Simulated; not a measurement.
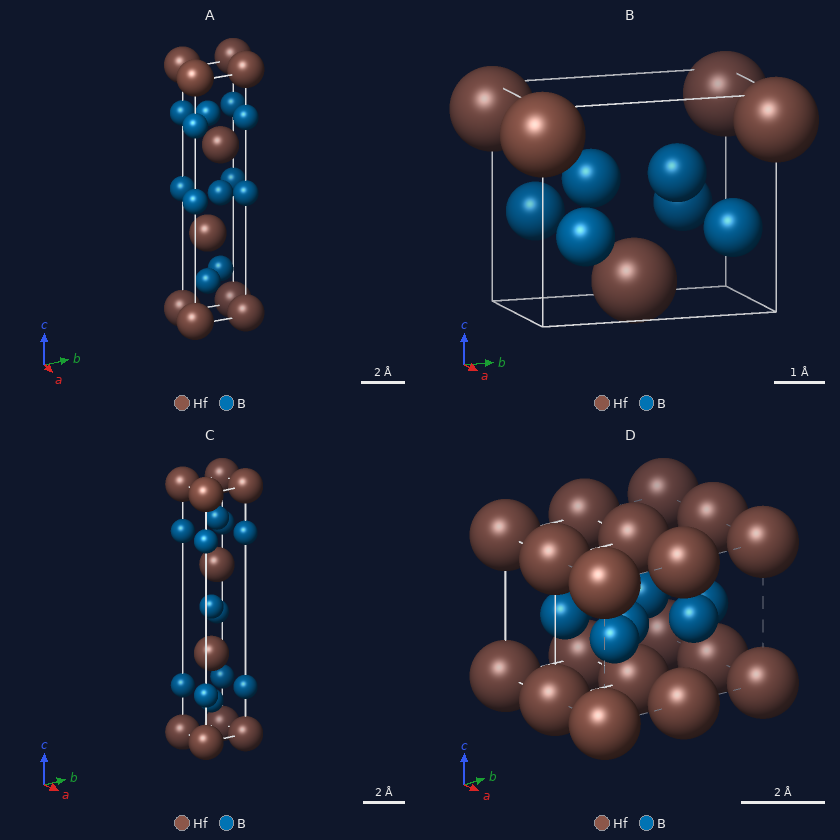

Four structures of HfB₂, each relaxed to rest (conventional cells in solid outline, small ones repeated, each panel with its own scale). Method: DFT PBE, scalar-relativistic, plane waves, PAW, without spin polarisation.

> What are the structures shown?

A: 9 atoms a cell on a rhombohedral (trigonal R) lattice, R3m; B: 6 atoms a cell on a primitive orthorhombic lattice, Pmmn; C: 9 atoms a cell on a rhombohedral (trigonal R) lattice, R-3m; D: AlB₂ type, P6/mmm.

> Rank them by energy, lowest first.

D, then A (+516 meV/atom), C (+843 meV/atom) and B (+864 meV/atom), energies at zero smearing.

> Collect the results in a table.

| panel | structure | E − E(lowest) (meV/atom) | volume (Å³/atom) | gap (eV) |
| --- | --- | --- | --- | --- |
| D | P6/mmm | 0 | 10.0 | metal |
| A | R3m | 516 | 11.0 | metal |
| C | R-3m | 843 | 11.7 | metal |
| B | Pmmn | 864 | 11.7 | metal |

Some of these may be structure types tried for this composition rather than known phases, and the most stable form need not be among them. Gaps are taken on the k-mesh, the band path or extra points of each run.

Run times: 4 timed runs behind this (PBE cell relaxation; inputs of 3 to 6 atoms) needed 3 s to 5.5 min of wall time each, on 1 to 8 threads of Intel Xeon Platinum 8375C (Ice Lake), where recorded. Some hosts were shared, and the program was a development build.
